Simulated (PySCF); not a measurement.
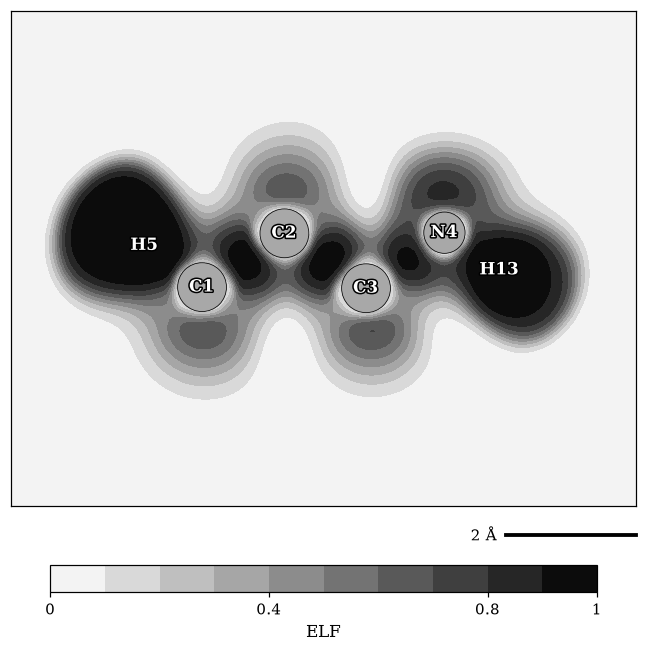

Figure. C₃H₉GaN (charge +1). Electron localisation function on the plane of atoms C3, N4 and H13. Grey discs cover the atomic cores.

Geometry: PBE0-D3(BJ)/def2-SVP.

Method: DFT single point, gas phase, functional wB97X (PySCF 2.14.0, density-fitted response routines).

```xyz
14

C     1.6889    0.0576    0.3859
C     0.3886    0.2276   -0.3802
C    -0.8139   -0.3186    0.3697
N    -2.0504   -0.1577   -0.4318
H     2.5360    0.4649   -0.1825
H     1.6497    0.5890    1.3489
H     1.9014   -1.0021    0.5933
H     0.4756   -0.2828   -1.3645
H     0.2224    1.2951   -0.6101
H    -0.9222    0.1823    1.3455
H    -0.6837   -1.3932    0.5804
H    -2.2384    0.8400   -0.5773
H    -2.8627   -0.5105    0.0842
Ga   -1.8123   -1.2165   -2.3937
```

> What does the map show?

- The section cuts through C, N and H sites.
- C–N (1.48 Å): the ELF peaks at about 0.95 between the atoms (a covalent bond).
- C–C (1.52 Å): the ELF peaks at about 0.95 between the atoms: localised, covalent bonding.
- N–H (1.02 Å): the ELF climbs to about 1 towards the hydrogen, as it does in any bond to H; a covalent bond by its length.
- C–H (1.10 Å): the ELF climbs to about 1 towards the hydrogen: a covalent bond by its length.

The PySCF run behind this (14 atoms in its input) took 61 s of wall time on one thread of Intel Xeon at 2.5 GHz, with a peak memory of 0.81 GiB. The host was shared with other jobs, which can slow a run.
